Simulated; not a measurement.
## Two runs on GdTe

System: GdTe (Fm-3m, 2 atoms in the cell).
Method of run 1: DFT PBE, scalar-relativistic, plane waves, PAW, spin-polarised.

The structure was built on a prototype by a generator; it need not be a known phase. Text and figures count atoms from 1; the logs count them from 0 in places.

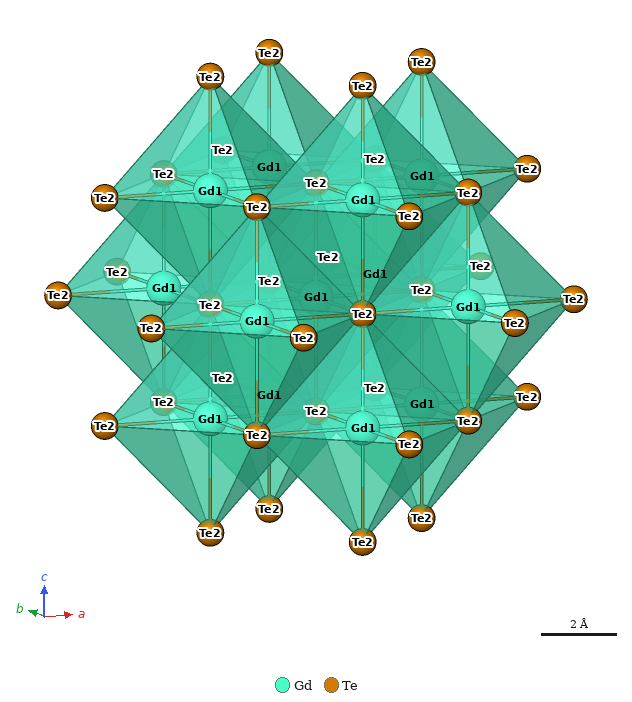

The structure (polyhedral view of the cell 4 times as large as that of the calculation, set on its symmetry axes, seen slightly off an axis; polyhedra are completed across the faces of the cell; atoms are numbered from 1 in the order of the input). An atom can appear more than once, as a periodic image.

### Input file, run 1
```yaml
crystal:
  lattice:
    - [0.0, 3.1158492083, 3.1158492083]
    - [3.1158492083, 0.0, 3.1158492083]
    - [3.1158492083, 3.1158492083, 0.0]
  atoms:
    - { symbol: Gd, position: [0.5, 0.5, 0.5], spin: 7.45 }
    - { symbol: Te, position: [0.0, 0.0, 0.0] }
basis:
  ecutwfc: 420
  ecutrho_ratio: 4
kpoints:
  mp_grid: { grid: [10, 10, 10] }
hamiltonian:
  xc: pbe
scf:
  occupations: { method: gaussian, width: 0.05 }
output:
  forces: true
  stress: true
  eigenvalues: true
  populations: true
magnetization:
  spin_polarized: true
```

Launched with:
```bash
dft run input.yaml --threads 2 --pin off --max-ram 2662MiB --backend cpu --events-out ev --progress --plain --runs-dir out
```

Hardware: 2 threads of Arm Neoverse V1, 24 GiB of memory available, shared host.

### Output, shortened to warnings, some set-up lines, iterations and results (run 1)
```
Basis set: ecut = 420 eV, 1243 PW (Γ), exchange–correlation on 60×60×60 points (8 copies of the dense FFT grid, shifted against one another)
Symmetry: 48 space group operations
k-points: 47 of 1000
Initial density: superposition of atomic densities (chi_scale 0.1, normalization cell, long waves kept (reshape's long-wave potential 0.00 eV rms))
[...]
SCF iter   1: F=—  HF=-16315.817306 eV  |F-HF|=—  |Δ(HF+E_count)|=         —  Δρ=2.94e-2 (↑2.94e-2 ↓2.32e-2)  dr2=2.91e0  dr2_m=4.00e-2  M=6.775 μB ∫|m|=6.902 μB  β_m=0.30  …
SCF iter   2: F=—  HF=-16315.322286 eV  |F-HF|=—  |Δ(HF+E_count)|=   4.95e-1  Δρ=1.68e-2 (↑1.68e-2 ↓1.55e-2)  dr2=1.13e0  dr2_m=1.95e-2  M=6.751 μB ∫|m|=6.868 μB  β_m=0.43  …
SCF iter   3: F=—  HF=-16315.033412 eV  |F-HF|=—  |Δ(HF+E_count)|=   2.89e-1  Δρ=7.21e-3 (↑6.78e-3 ↓7.21e-3)  dr2=1.88e-1  dr2_m=5.54e-3  M=6.727 μB ∫|m|=6.828 μB  β_m=0.51  …
SCF iter   4: F=—  HF=-16314.981670 eV  |F-HF|=—  |Δ(HF+E_count)|=   5.17e-2  Δρ=4.01e-3 (↑1.38e-3 ↓4.01e-3)  dr2=7.82e-3  dr2_m=2.16e-3  M=6.723 μB ∫|m|=6.818 μB  β_m=0.76  …
SCF iter   5: F=—  HF=-16315.011802 eV  |F-HF|=—  |Δ(HF+E_count)|=   3.01e-2  Δρ=3.55e-3 (↑6.84e-4 ↓3.55e-3)  dr2=4.64e-3  dr2_m=2.25e-3  M=6.733 μB ∫|m|=6.838 μB  β_m=0.88  …
SCF iter   6: F=—  HF=-16315.026057 eV  |F-HF|=—  |Δ(HF+E_count)|=   1.43e-2  Δρ=7.07e-4 (↑7.07e-4 ↓5.34e-4)  dr2=6.53e-4  dr2_m=8.20e-5  M=6.768 μB ∫|m|=6.881 μB  β_m=0.94  …
SCF iter   7: F=—  HF=-16315.026403 eV  |F-HF|=—  |Δ(HF+E_count)|=   3.46e-4  Δρ=1.83e-4 (↑1.59e-4 ↓1.83e-4)  dr2=6.68e-5  dr2_m=7.33e-6  M=6.765 μB ∫|m|=6.877 μB  β_m=0.97  …
SCF iter   8: F=—  HF=-16315.026405 eV  |F-HF|=—  |Δ(HF+E_count)|=   2.09e-6  Δρ=7.52e-5 (↑3.53e-5 ↓7.52e-5)  dr2=9.31e-6  dr2_m=6.42e-7  M=6.765 μB ∫|m|=6.877 μB  β_m=0.98  …
SCF iter   9: F=—  HF=-16315.026407 eV  |F-HF|=—  |Δ(HF+E_count)|=   1.90e-6  Δρ=1.88e-5 (↑1.06e-5 ↓1.88e-5)  dr2=3.32e-7  dr2_m=7.35e-8  M=6.766 μB ∫|m|=6.878 μB  β_m=0.99  …
SCF iter  10: F=—  HF=-16315.026407 eV  |F-HF|=—  |Δ(HF+E_count)|=   8.22e-7  Δρ=4.53e-6 (↑2.60e-6 ↓4.53e-6)  dr2=2.47e-8  dr2_m=1.39e-9  M=6.766 μB ∫|m|=6.878 μB  β_m=1.00  …
SCF iter  11: F=-16315.026408 eV  HF=-16315.026408 eV  |F-HF|=7.55e-9  |Δ(HF+E_count)|=   4.17e-8  Δρ=3.51e-6 (↑7.36e-7 ↓3.51e-6)  dr2=8.82e-9  dr2_m=1.64e-9  M=6.766 μB …
SCF 1 converged in 11 iterations: F = -16315.026408 eV  dr2 = 8.82e-9
SCF converged after 11 iterations
Magnetization: 6.7661 μB (20.3830 up, 13.6170 down)
Absolute magnetization: 6.8776 μB (∫|ρ↑−ρ↓|, with the PAW one-centre terms)
Spin contamination: 0.0788 ħ² per cell (⟨S²⟩ above its minimum at these occupations)
Per-site moments (μB) at R_I (Å): [(6.768632734481081, 1.2852877984237498), (-0.036771396499040356, 1.2852877984237498)]
Free energy (F): -16315.026408 eV
Harris-Foulkes:  -16315.026408 eV  (|F-HF|=7.55e-9)
Internal energy: -16315.022079 eV  (E = F + TS)
E sigma→0 (E₀):  -16315.024243 eV
Entropy (-TS):   -0.004328 eV (-2.164 meV/atom)
Fermi energy:    12.858971 eV
--- Per-component energies (eV) ---
  E_band       = -241.912424
  E_kinetic    = 580.121543
  E_local      = -3262.050465  (includes V_loc(G=0)·N_el)
  E_nonlocal   = -10.534708
  E_hartree    = 1648.880831
  E_xc         = -356.346936
  E_vxc        = -355.766920  (∫ρ·V_xc dr)
  E_paw        = -11117.549325  (= ΣΔE_a)
  E_vpaw       = -491.448789  (= ΣTr[D̂ρ^β])
  E_aug_tail   = -0.000195  (compensation charges beyond the density's cutoff)
  E_ewald      = -3797.542824
  E_smearing   = -0.004328  (= −TS)
  E_closure    = -0.000000  (closes the sum)
  Σ components = -16315.026408   (vs F -16315.026408, Δ=0.00e0)
--- Forces (eV/Å), atoms counted from 1 ---
  atom   1  Gd     0.00000000    -0.00000000     0.00000000
  atom   2  Te    -0.00000000    -0.00000000     0.00000000
  max |Σ_I F_I| component: 8.69e-29 eV/Å
--- Stress (GPa, compression-positive) ---
        0.707467       0.000000      -0.000000
       -0.000000       0.707467       0.000000
        0.000000      -0.000000       0.707467
  P = ⅓ Tr σ = 0.7075 GPa (7.075 kbar)
--- Löwdin populations: 2 sites ---
  site symbol       q [e]    m [muB]
     0     Gd     17.8461     6.8302
     1     Te     16.0736    -0.0457
  spilling = 0.002363 (of n_electrons = 34.000000)
```

For run 2 the input was changed thus:
```diff
-    - [0.0, 3.1158492083, 3.1158492083]
-    - [3.1158492083, 0.0, 3.1158492083]
-    - [3.1158492083, 3.1158492083, 0.0]
+    - [0.0, 3.108, 3.108]
+    - [3.108, 0.0, 3.108]
+    - [3.108, 3.108, 0.0]
-    - { symbol: Gd, position: [0.5, 0.5, 0.5], spin: 7.45 }
+    - { symbol: Gd, position: [0.5, 0.5, 0.5], spin: 7.0 }
```

How does run 2 compare with run 1?

With the same functional and potentials, run 2 lies 1.3 meV per atom higher. The pressure goes from 0.71 to 1.14 GPa. The volume per atom goes from 30.25 to 30.02 Å³. The number of SCF iterations is the same. The plane waves at Γ go from 1243 to 1211.

### Output, shortened to warnings, some set-up lines, iterations and results (run 2)
```
Basis set: ecut = 420 eV, 1211 PW (Γ), exchange–correlation on 60×60×60 points (8 copies of the dense FFT grid, shifted against one another)
Symmetry: 48 space group operations
k-points: 47 of 1000
Initial density: superposition of atomic densities (chi_scale 0.1, normalization cell, long waves kept (reshape's long-wave potential 0.00 eV rms))
[...]
SCF iter   1: F=—  HF=-16315.839871 eV  |F-HF|=—  |Δ(HF+E_count)|=         —  Δρ=2.99e-2 (↑2.99e-2 ↓2.21e-2)  dr2=2.91e0  dr2_m=3.03e-2  M=6.716 μB ∫|m|=6.827 μB  β_m=0.30  …
SCF iter   2: F=—  HF=-16315.334766 eV  |F-HF|=—  |Δ(HF+E_count)|=   5.05e-1  Δρ=1.73e-2 (↑1.73e-2 ↓1.44e-2)  dr2=1.12e0  dr2_m=1.41e-2  M=6.717 μB ∫|m|=6.820 μB  β_m=0.43  …
SCF iter   3: F=—  HF=-16315.035039 eV  |F-HF|=—  |Δ(HF+E_count)|=   3.00e-1  Δρ=7.12e-3 (↑7.12e-3 ↓6.78e-3)  dr2=1.94e-1  dr2_m=4.33e-3  M=6.711 μB ∫|m|=6.805 μB  β_m=0.51  …
SCF iter   4: F=—  HF=-16314.977928 eV  |F-HF|=—  |Δ(HF+E_count)|=   5.71e-2  Δρ=3.99e-3 (↑1.38e-3 ↓3.99e-3)  dr2=8.11e-3  dr2_m=1.95e-3  M=6.720 μB ∫|m|=6.812 μB  β_m=0.76  …
SCF iter   5: F=—  HF=-16315.008636 eV  |F-HF|=—  |Δ(HF+E_count)|=   3.07e-2  Δρ=3.65e-3 (↑6.50e-4 ↓3.65e-3)  dr2=5.06e-3  dr2_m=2.29e-3  M=6.733 μB ∫|m|=6.837 μB  β_m=0.86  …
SCF iter   6: F=—  HF=-16315.023527 eV  |F-HF|=—  |Δ(HF+E_count)|=   1.49e-2  Δρ=6.57e-4 (↑6.57e-4 ↓5.12e-4)  dr2=5.69e-4  dr2_m=7.44e-5  M=6.768 μB ∫|m|=6.882 μB  β_m=0.94  …
SCF iter   7: F=—  HF=-16315.023774 eV  |F-HF|=—  |Δ(HF+E_count)|=   2.47e-4  Δρ=2.27e-4 (↑1.49e-4 ↓2.27e-4)  dr2=7.55e-5  dr2_m=9.96e-6  M=6.766 μB ∫|m|=6.878 μB  β_m=0.97  …
SCF iter   8: F=—  HF=-16315.023783 eV  |F-HF|=—  |Δ(HF+E_count)|=   8.80e-6  Δρ=8.02e-5 (↑3.37e-5 ↓8.02e-5)  dr2=9.22e-6  dr2_m=7.79e-7  M=6.766 μB ∫|m|=6.878 μB  β_m=0.98  …
SCF iter   9: F=—  HF=-16315.023785 eV  |F-HF|=—  |Δ(HF+E_count)|=   2.39e-6  Δρ=1.96e-5 (↑1.05e-5 ↓1.96e-5)  dr2=3.15e-7  dr2_m=8.06e-8  M=6.768 μB ∫|m|=6.879 μB  β_m=0.99  …
SCF iter  10: F=—  HF=-16315.023786 eV  |F-HF|=—  |Δ(HF+E_count)|=   7.77e-7  Δρ=5.99e-6 (↑2.52e-6 ↓5.99e-6)  dr2=3.45e-8  dr2_m=3.02e-9  M=6.768 μB ∫|m|=6.879 μB  β_m=1.00  …
SCF iter  11: F=-16315.023786 eV  HF=-16315.023786 eV  |F-HF|=1.26e-9  |Δ(HF+E_count)|=   6.21e-8  Δρ=1.01e-6 (↑9.07e-7 ↓1.01e-6)  dr2=1.37e-9  dr2_m=2.08e-10  M=6.767 μB …
SCF 1 converged in 11 iterations: F = -16315.023786 eV  dr2 = 1.37e-9
SCF converged after 11 iterations
Magnetization: 6.7674 μB (20.3837 up, 13.6163 down)
Absolute magnetization: 6.8793 μB (∫|ρ↑−ρ↓|, with the PAW one-centre terms)
Spin contamination: 0.0796 ħ² per cell (⟨S²⟩ above its minimum at these occupations)
Per-site moments (μB) at R_I (Å): [(6.7700145066696065, 1.28205), (-0.0366885620203641, 1.28205)]
Free energy (F): -16315.023786 eV
Harris-Foulkes:  -16315.023786 eV  (|F-HF|=1.26e-9)
Internal energy: -16315.019538 eV  (E = F + TS)
E sigma→0 (E₀):  -16315.021662 eV
Entropy (-TS):   -0.004248 eV (-2.124 meV/atom)
Fermi energy:    12.966688 eV
--- Per-component energies (eV) ---
  E_band       = -238.221561
  E_kinetic    = 580.515215
  E_local      = -3246.686528  (includes V_loc(G=0)·N_el)
  E_nonlocal   = -10.756778
  E_hartree    = 1643.007384
  E_xc         = -356.524944
  E_vxc        = -356.003273  (∫ρ·V_xc dr)
  E_paw        = -11117.440240  (= ΣΔE_a)
  E_vpaw       = -491.306076  (= ΣTr[D̂ρ^β])
  E_aug_tail   = -0.000185  (compensation charges beyond the density's cutoff)
  E_ewald      = -3807.133462
  E_smearing   = -0.004248  (= −TS)
  E_closure    = -0.000000  (closes the sum)
  Σ components = -16315.023786   (vs F -16315.023786, Δ=0.00e0)
--- Forces (eV/Å), atoms counted from 1 ---
  atom   1  Gd     0.00000000    -0.00000000     0.00000000
  atom   2  Te    -0.00000000     0.00000000     0.00000000
  max |Σ_I F_I| component: 6.86e-29 eV/Å
--- Stress (GPa, compression-positive) ---
        1.139341       0.000000      -0.000000
        0.000000       1.139341       0.000000
       -0.000000      -0.000000       1.139341
  P = ⅓ Tr σ = 1.1393 GPa (11.393 kbar)
--- Löwdin populations: 2 sites ---
  site symbol       q [e]    m [muB]
     0     Gd     17.8570     6.8313
     1     Te     16.0628    -0.0455
  spilling = 0.002360 (of n_electrons = 34.000000)
```

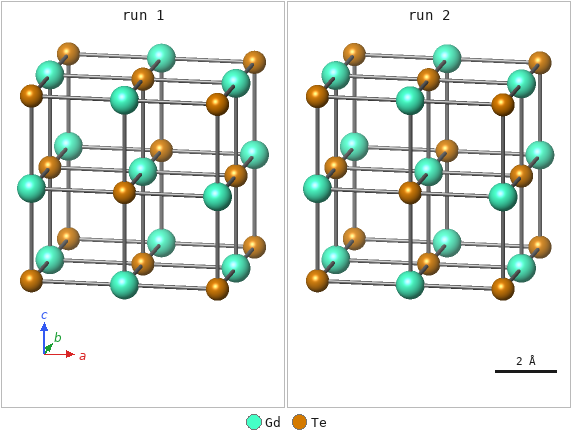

The two input geometries at one scale (ball-and-stick view of the cell 4 times as large as that of the calculation, set on its symmetry axes, seen slightly off an axis). No atom moves by more than 0.005 Å relative to the cell. The drawn cell changes as follows: a = b = c 6.232 → 6.216 Å (−0.3 %); the volume changes by −0.8 %. Among the contacts that change: Gd–Te 3.116 → 3.108 Å.

### The two runs side by side

| quantity | run 1 | run 2 |
| --- | --- | --- |
| outcome | converged | converged |
| free energy per atom (eV) | −8157.5132 | −8157.5119 |
| energy per atom, smearing taken to zero (eV) | −8157.5121 | −8157.5108 |
| gap on the mesh (eV) | 0.00 | 0.00 |
| net moment of the cell (μB) | 6.77 | 6.77 |
| absolute moment of the cell (μB) | 6.88 | 6.88 |
| pressure (GPa) | 0.71 | 1.14 |
| volume per atom (Å³) | 30.25 | 30.02 |
| largest force (eV/Å) | 0.000 | 0.000 |
| SCF iterations | 11 | 11 |
| irreducible k-points | 47 | 47 |
| plane waves at Γ | 1243 | 1211 |
| wall time (shared host) | 8.9 s | 8.2 s |
